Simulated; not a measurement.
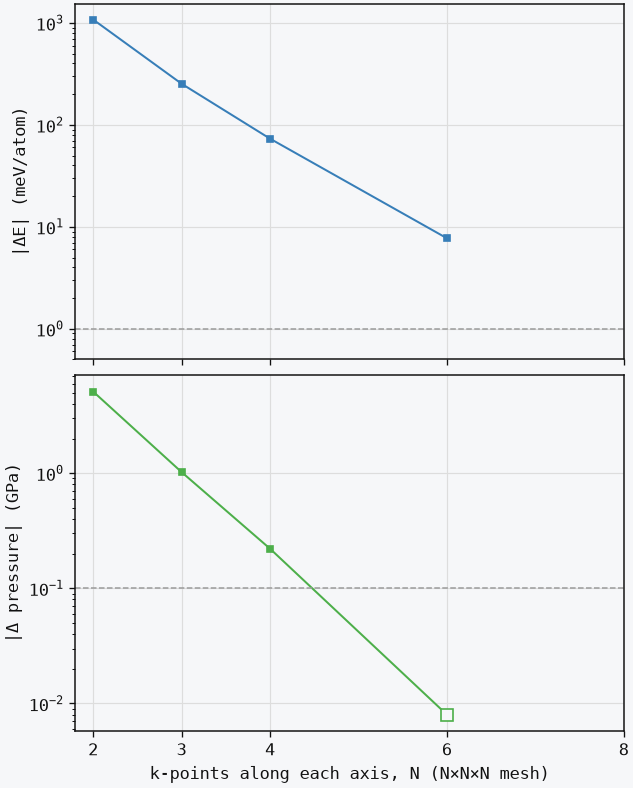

Convergence test: the k-point mesh is varied and all else is held.
The run: GaAs (F-43m, 2 atoms in the cell), by HSE06, plane waves, PAW datasets; cutoff 420 eV, Fermi–Dirac smearing of 0.02 eV.
ΔE is the free energy less its value at the densest setting, 8×8×8.
Dashed lines or grey bands mark the tolerance: 1 meV/atom and 0.1 GPa.
On logarithmic panels, open markers lie below the reference value and filled ones above.

Question: What is enough for the free energy to 1 meV/atom?

Answer: The free energy at the last setting but one, 6×6×6, is still more than 1 meV/atom from the densest setting's value, so the scan doesn't show it converged. It is off by 1100 meV/atom at 2×2×2, 73 meV/atom at 4×4×4 and 7.7 meV/atom at 6×6×6 (always above it).

Question: How does the pressure behave (tolerance 0.1 GPa)?

Answer: The pressure is within 0.1 GPa of the densest setting's value from 6×6×6 on. It is off by 5.1 GPa at 2×2×2, 1 GPa at 3×3×3 and 0.22 GPa at 4×4×4.
